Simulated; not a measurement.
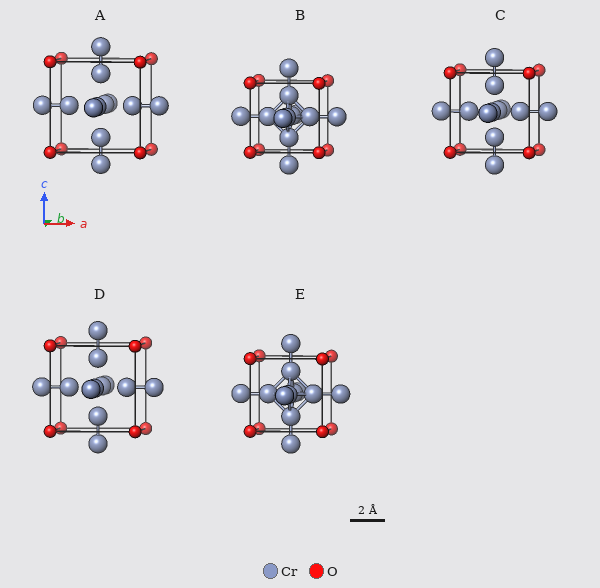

5 geometries from one relaxation of a crystal of Cr6O (a generated structure, set up in Pm-3m) (coarse preliminary run), in shuffled order. A ball-and-stick model of the cell of the calculation, seen from a free direction.

All numbers below come from DFT PBE, scalar-relativistic, plane waves, PAW. Settings: plane-wave cutoff 420 eV; k-point mesh 4 × 4 × 4; occupations gaussian; smearing width 0.1 eV; collinear spin; cell and atoms relaxed; force threshold 0.04 eV/Å; at most 70 steps.

> Order the frames from highest to lowest energy.

B, E, C, D, A. They are steps 0, 1, 3, 11, 21, at +31.424 eV per cell of the calculation, +17.559 eV per cell of the calculation, +4.777 eV per cell of the calculation, +0.490 eV per cell of the calculation relative to the last. After 17 accepted moves (21 points after the start) the energy has fallen by 31.424 eV per cell of the calculation. Largest force component: 18 eV/Å at the start, 0.033 eV/Å at the end. The pressure goes from 210.39 to −0.06 GPa. The line search rejected the trial step at point 6 of the run, counted from 0. The SCF was repeated 3 times at an unchanged geometry on a basis and grid sized afresh for the cell, which shifted the energy by 2.014 eV per cell of the calculation at most. The largest moves relative to the cell, 0.27 Å, are those of Cr atoms. O stays in place. The volume changes by +123.1 %, with a = b = c 4.189 → 5.474 Å (+30.7 %). Among the contacts that change: Cr–Cr 2.534 → 3.852 Å, Cr–Cr 1.792 → 2.723 Å, Cr–Cr 1.655 → 1.622 Å. Near contacts open: Cr–Cr (1.79 → 2.72 Å). The space group stays Pm-3m (No. 221). The program noted that the starting moments weren't kept. Cost: 2.7 min on 1 thread of Intel(R) Xeon(R) 6975P-C (Granite Rapids), with other jobs on the host, peak memory 0.63 GiB.

Limits of the set-up: the k-point mesh may be coarse for a cell with partly filled bands.
